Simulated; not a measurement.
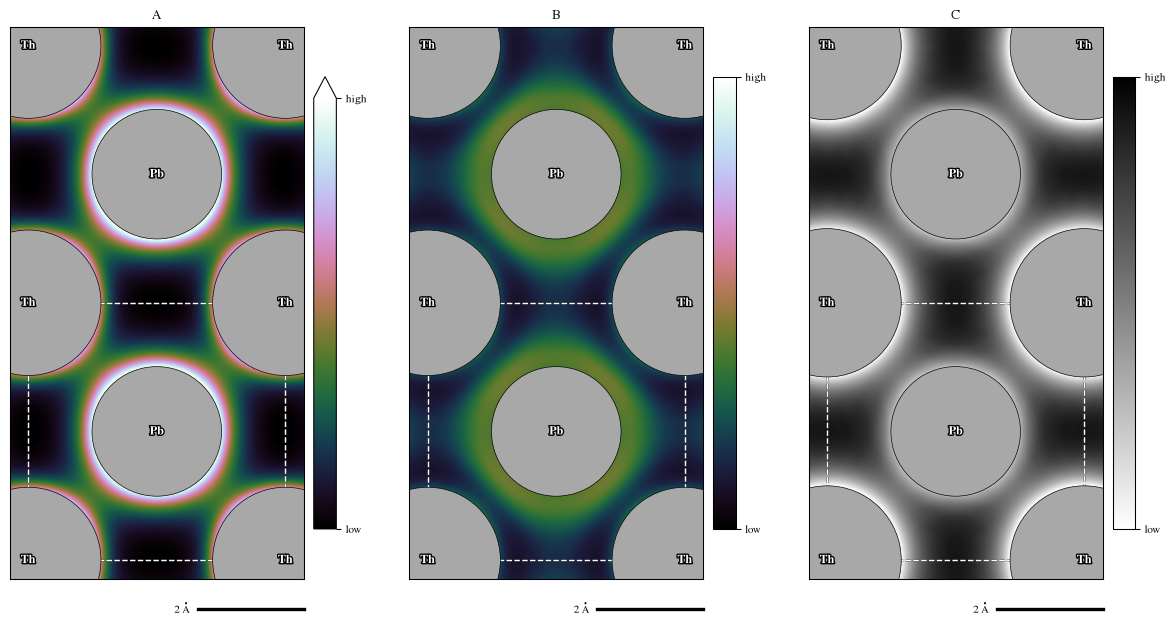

ThPb3: 3 fields on the (100) plane of the conventional cell, with unlabelled colour scales. Grey discs cover the atomic cores.

Space group Pm-3m; started from the AuCu3 prototype; computed pressure about 2 GPa in this cell.

Level of theory: DFT PBE, spin-orbit coupling, plane waves, PAW.

Question: The panels show electron localisation function, electrostatic potential energy of an electron and valence pseudo-density in some order. Assign them.

Answer: Panel A: valence pseudo-density. Panel B: electron localisation function. Panel C: electrostatic potential energy of an electron (low next to the atoms, rising into the space between them). From the grid: Th–Pb (3.43 Å): ρ at the midpoint is about 0.16 e/Å³; the ELF is about 0.25 at the midpoint (no localised pair shows between them).

Cost: the PBE single point with spin-orbit coupling behind this (4 atoms in its input) needed 26 s on 8 threads of Intel Xeon Platinum 8488C (Sapphire Rapids), with a peak memory of 1.6 GiB. The host was shared, and the program was a development build.
